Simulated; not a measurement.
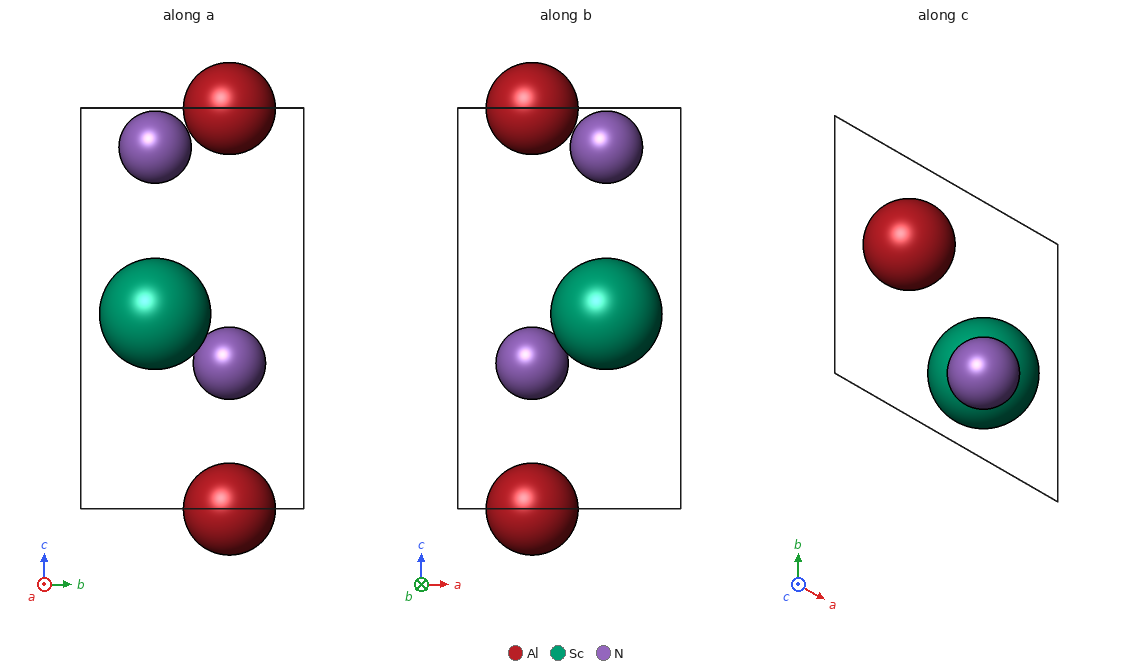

Structure drawing (spheres-only), viewed along the a axis, along the b axis and along the c axis. One conventional unit cell is framed, with atoms on its boundary repeated.

Lattice parameters: a = 3.339 Å, b = 3.339 Å, c = 5.198 Å, α = 90.00°, β = 90.00°, γ = 120.00°.

### Put the structure into a table of Wyckoff sites, with free fractional coordinates to two decimals.

Space group P3m1 (No. 156).
| atom | site | x | y | z |
| --- | --- | --- | --- | --- |
| Al | 1b | 0.3333 | 0.6667 | 0.00 |
| Sc | 1c | 0.6667 | 0.3333 | 0.49 |
| N | 1b | 0.3333 | 0.6667 | 0.36 |
| N | 1c | 0.6667 | 0.3333 | 0.90 |

Origin of the cell: a structure type filled with these elements by a generator (whether the compound takes this form wasn't checked). The picture shows the end point of a geometry optimisation with DFT, PBE, plane waves, PAW.

Timing: the PBE relaxation behind this (4 atoms in its input) took 20 s on 2 threads of Arm Neoverse V2, with a peak memory of 0.38 GiB. The host was shared, so the time is rough. The program was a development build.
